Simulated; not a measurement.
# Li₂TaO₃: what the fields show

```cif
data_structure
_symmetry_space_group_name_H-M 'P 1'
_symmetry_Int_Tables_number 1
_cell_length_a 2.8749
_cell_length_b 2.8749
_cell_length_c 8.9011
_cell_angle_alpha 90.000
_cell_angle_beta 90.000
_cell_angle_gamma 90.000
_cell_volume 73.57
loop_
_atom_site_label
_atom_site_type_symbol
_atom_site_fract_x
_atom_site_fract_y
_atom_site_fract_z
_atom_site_occupancy
Li1 Li 0.00000 0.00000 0.85115 1
Li2 Li 0.50000 0.50000 0.62348 1
Ta1 Ta 0.50000 0.50000 0.16465 1
O1 O 0.00000 0.00000 0.64990 1
O2 O 0.00000 0.00000 0.24831 1
O3 O 0.50000 0.50000 0.96251 1
```

Space group P4mm; a structure generated by program, which may or may not match a known phase; computed without spin polarisation.

The calculation used an electronic-structure code, DFT PBE, scalar-relativistic, plane waves, PAW.

In a PAW calculation such maps are meaningful between the atoms, not at the nuclei.

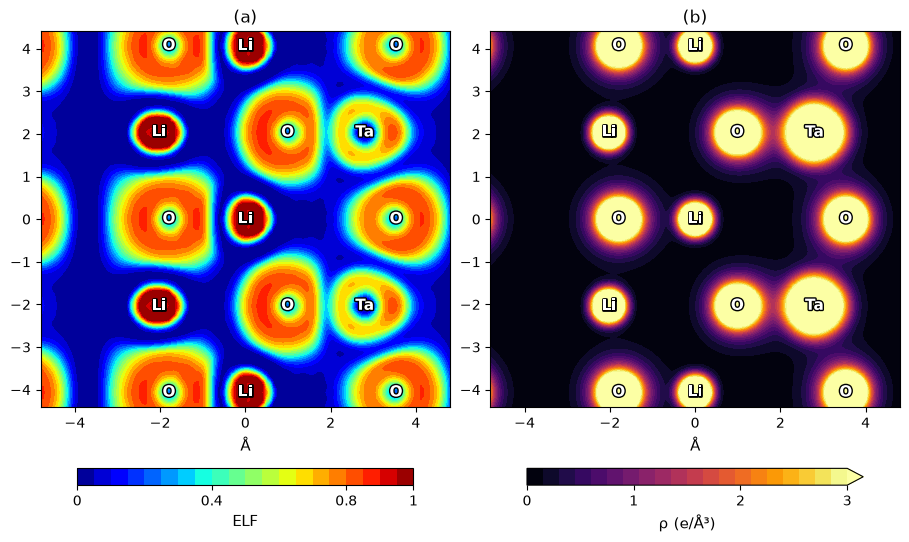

Figure 1. (a) electron localisation function; (b) valence electron density on the (11̄0) plane of the conventional cell.

### What do the fields say about this system?

- Atoms in the plane: Li, Ta and O.
- Li–O (1.79 Å): ρ is about 0.59 e/Å³ halfway; the ELF peaks at about 0.85 in the valence shell of O, 0.6 Å from its nucleus, and is about 0.65 at the midpoint.
- Ta–O (1.80 Å): the density is about 1.5 e/Å³ at the midpoint; the ELF peaks at about 0.80 in the valence shell of O, 0.5 Å from its nucleus, and drops to about 0.35 between the two atoms.
- Li–O (2.05 Å): ρ is about 0.29 e/Å³ halfway; the ELF peaks at about 0.80 in the valence shell of O, 0.6 Å from its nucleus, and is about 0.50 at the midpoint.
- Between the atoms the lowest density in this plane is 0.006 e/Å³.
- The features right at Li and Ta lie inside the PAW spheres, where the map follows smoothed inner orbitals and isn't to be read closely.

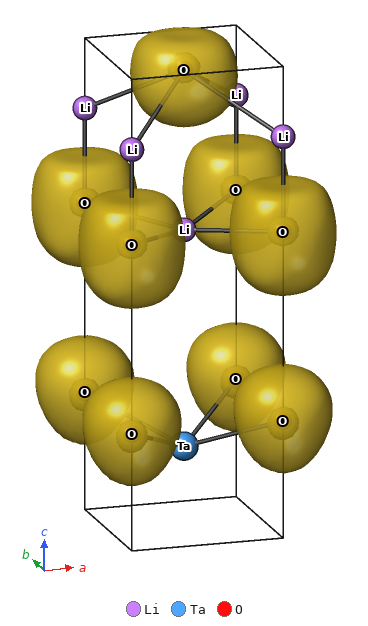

Figure 2. Isosurface of the electron localisation function at 0.6 (yellow), seen slightly off an axis. Core shells and regions of very low density are left out. Sticks mark near contacts.

### Describe the localisation domains.

The surface consists of three regions wrapped around O (the valence shell of each), counted in one cell of 6 atoms. Any copies at cell faces, edges or corners count once.

### Does the calculation make it a metal, or give it a gap?

It has no gap at the Fermi level in this calculation; for some compounds with open d or f shells that is a failure of the functional, or of the magnetic order tried, and not a property.

Time and hardware: the PBE cell relaxation behind this (6 atoms in its input) needed 3.5 min (wall time) on one thread of Intel Xeon at 2.5 GHz (Skylake/Cascade Lake), with a peak memory of 0.48 GiB. The command was `dft run input.yaml --threads 1 --pin off --max-ram 2560MiB --backend cpu --events-out ev --progress --plain --runs-dir out`. The host was shared with other jobs. The program was a development build.
